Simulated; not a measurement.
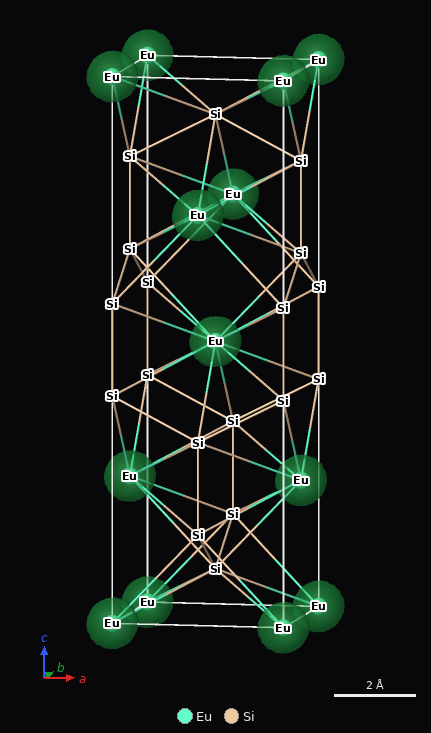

Figure 1: EuSi2. Isosurface of the spin density at +1.5 e/Å³ (green), seen slightly off an axis. Sticks mark near contacts.

Space group I4₁/amd; a generated structure, not necessarily the stable one; Hubbard U of 6 eV on Eu f only; spin-polarised.

Level of theory: DFT PBE+U, scalar-relativistic, plane waves, PAW.

### Describe the spin distribution.

The largest spin moments sit on Eu: +6.9 μB (×4) in one cell of 12 atoms: parallel moments (a ferromagnetic arrangement) in this solution. The cell of the calculation (6 atoms) carries 14.0 μB of net spin moment.

Timing: the PBE+U cell relaxation behind this (6 atoms in its input) took 5.5 min of wall time on 8 threads of Arm Neoverse N1, with a peak memory of 2 GiB. The host was shared, so the time is rough. The program was a development build.
